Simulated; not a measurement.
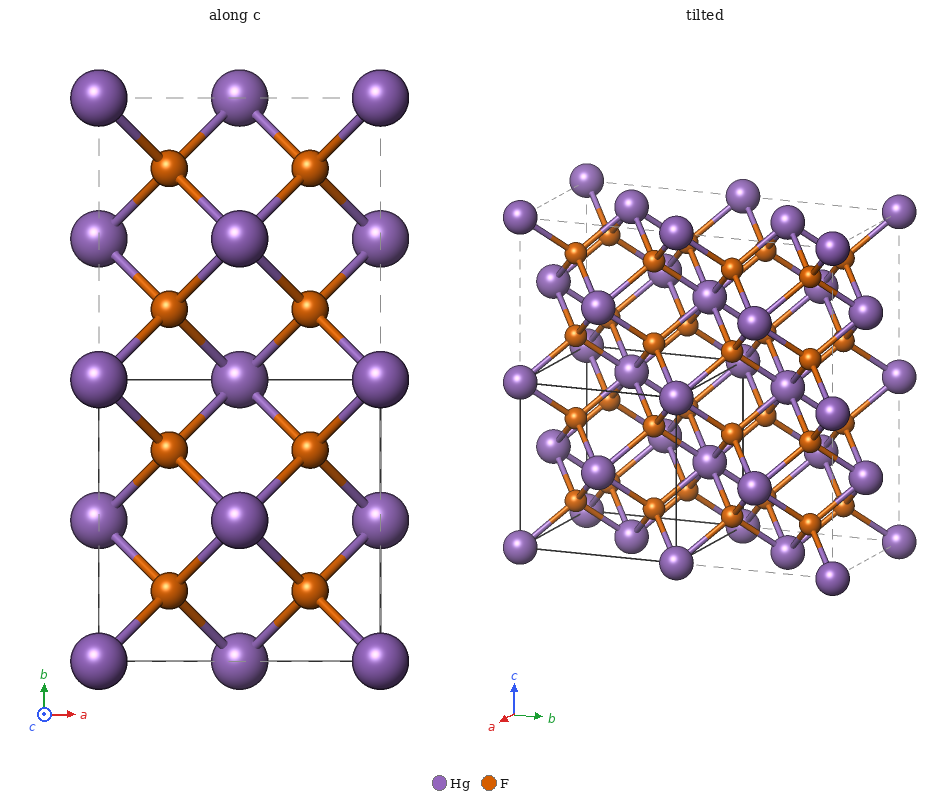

An orthographic ball-and-stick view of the structure, along the c axis and slightly off an axis. Solid lines give the conventional unit cell, repeated here 1×2×2 times.

HgF$_{2}$, space group Fm-3m (No. 225), a = 5.52 Å, b = 5.52 Å, c = 5.52 Å, α = 90.00°, β = 90.00°, γ = 90.00°.

Level of theory and settings: DFT, r2SCAN+rVV10, plane waves, PAW, a kinetic-energy cutoff of 500 eV, k-points about 0.28 Å⁻¹ apart, Fermi-Dirac smearing of 0.03 eV, no spin polarisation.

Question: What does the calculation say: metal or gapped?

Answer: A semiconductor at this level, with a gap of 1.44 eV, direct.

The cell started as a structure type filled with these elements by a generator (whether the compound takes this form wasn't checked). This is the structure after a relaxation with DFT, r2SCAN+rVV10, plane waves, PAW.

Cost: the r2SCAN+rVV10 relaxation behind this (6 atoms in its input) took 56 s of wall time on 2 threads of AMD EPYC 7R13 (Zen 3), with a peak memory of 0.88 GiB. The host was shared, so the time is rough. The program was a development build.
